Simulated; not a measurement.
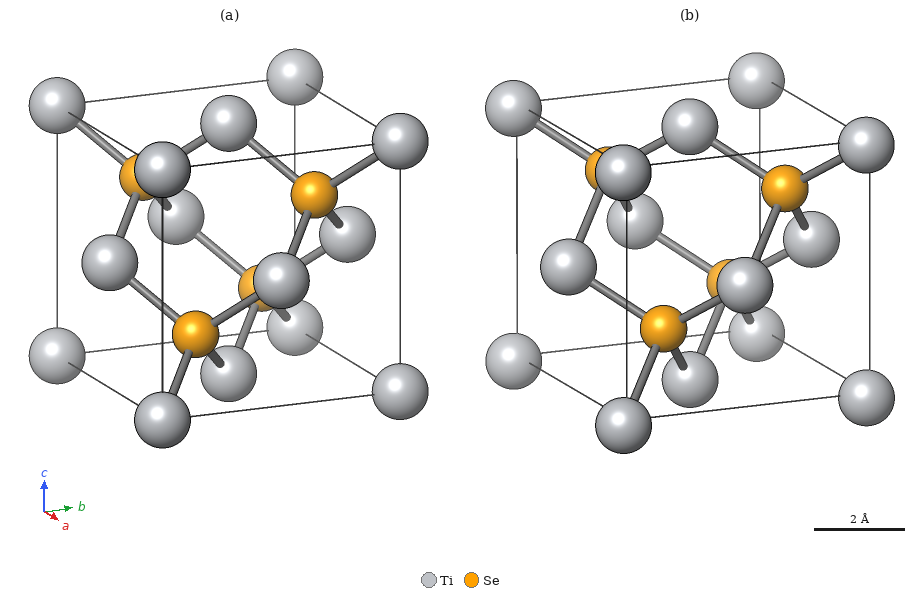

Left: a crystal of TiSe (built on the zincblende type). Right: the same structure after one change, at the same scale. The picture is a ball-and-stick view of the conventional cell (4 times the calculation's cell), seen slightly off an axis. Lengths and directions refer to the drawn axes.

Theory: DFT PBE, scalar-relativistic, plane waves, PAW. Set-up: plane-wave cutoff 420 eV; k-point mesh 10 × 10 × 10; occupations gaussian; smearing width 0.05 eV; collinear spin.

**What was changed?**

The cell is strained by +2.7 % along [2 3 0], +1.0 % along c, −0.6 % along [3 −2 0] (volume +3.1 %) and atoms are displaced by 0.15 Å relative to the cell: Se 0.15 Å along [−1 2 2], Ti 0.15 Å along [1 −2 −2]. No relaxation follows.

**And its effect?**

Some distances before and after: Se–Ti 2.518 → 2.390 to 2.799 Å. The space group (tolerance 0.01 Å) goes from F-43m (No. 216) to P1 (No. 1). It costs 79.9 meV per atom. Pressure: 0.1 GPa before, −0.3 GPa after. The principal stresses (compression positive) are 6.6 GPa roughly along [3 1 2], −0.2 GPa along [0 3 −2], −7.5 GPa roughly along [1 −1 −1]. The largest forces, 1.3 eV/Å, act on Ti and Se; on the Se atom it points roughly along [−1 −3 −2]. The forces mostly point back along the displacements (cosine −0.89). The absolute magnetisation per cell goes from 1.47 to 1.62 μB (net moment 1.39 and 1.51 μB). It is metallic before and after.

Of two timed runs behind this (PBE single point; inputs of 2 atoms), the shorter took 17 s of wall time and the longer 75 s, on 2 threads of Arm Neoverse V2. Launch command: `dft run input.yaml --threads 2 --pin off --max-ram 2662MiB --backend cpu --events-out ev --progress --plain --runs-dir out`. The hosts were shared with other jobs. The program was a development build.
